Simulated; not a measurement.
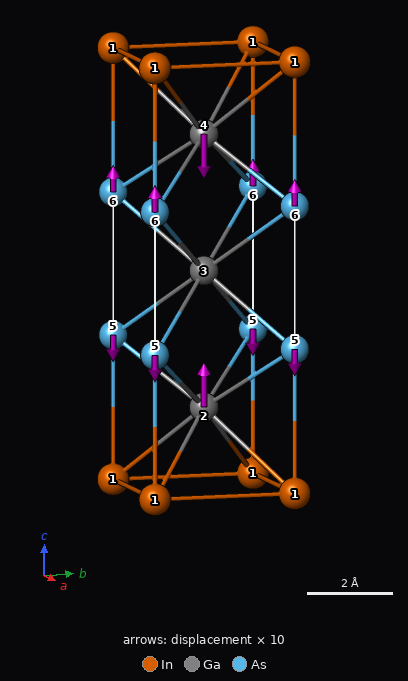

This is a relaxation of a crystal of InGa₃As₂ (a generated structure, set up in P4/mmm) (coarse preliminary run). The starting structure is drawn; purple arrows show the displacements (the part carried along by the change of the cell is left out), 10 times their true length.

Style: ball-and-stick. Shown: the cell of the calculation, slightly off an axis.

Theory: DFT PBE, scalar-relativistic, plane waves, PAW. Settings: plane-wave cutoff 420 eV; k-point mesh 6 × 6 × 2; occupations gaussian; smearing width 0.1 eV; no spin polarisation; cell and atoms relaxed; force threshold 0.04 eV/Å; at most 70 steps.

Which element moves most?

Answer. Gallium: up to 0.11 Å, against 0.07 Å for arsenic.

What did the optimiser do to the structure, and how much energy did it gain?

Answer. The energy falls by 0.220 eV per cell of the calculation in 7 accepted moves (9 points after the start). The largest force component goes from 0.46 to 0.007 eV/Å. The pressure goes from 0.79 to 0.11 GPa. The line search rejected the trial step at point 7 of the run, counted from 0. At 1 point the geometry stayed and the basis and grid were re-selected for the new cell (energy shift of 5.5 meV per cell of the calculation at most each time). The largest moves relative to the cell, 0.11 Å, are those of Ga2 and Ga4. Ga4 goes along −c. By element the largest moves are Ga 0.11 Å, As 0.07 Å. In stays in place. The drawn cell changes as follows: a = b 3.434 → 3.294 Å (−4.1 %), c 10.268 → 11.553 Å (+12.5 %); the volume changes by +3.5 %. Near-neighbour distances that change, for instance: In1–As5 3.432 → 3.796 Å, In1–Ga2 3.075 → 3.225 Å, In1–In1 3.434 → 3.294 Å, Ga3–As5 2.965 → 3.057 Å. Among the angles between lasting bonds that change: Ga4–As6–Ga4 115.1° → 112.2°. The space group stays P4/mmm (No. 123).

The PBE cell relaxation behind this (6 atoms in its input) took 3 min of wall time on one thread of Intel Xeon at 2.5 GHz (Skylake/Cascade Lake), with a peak memory of 0.49 GiB. Command: `dft run input.yaml --threads 1 --pin off --max-ram 2560MiB --backend cpu --events-out ev --progress --plain --runs-dir out`. The host was shared with other jobs. The program was a development build.
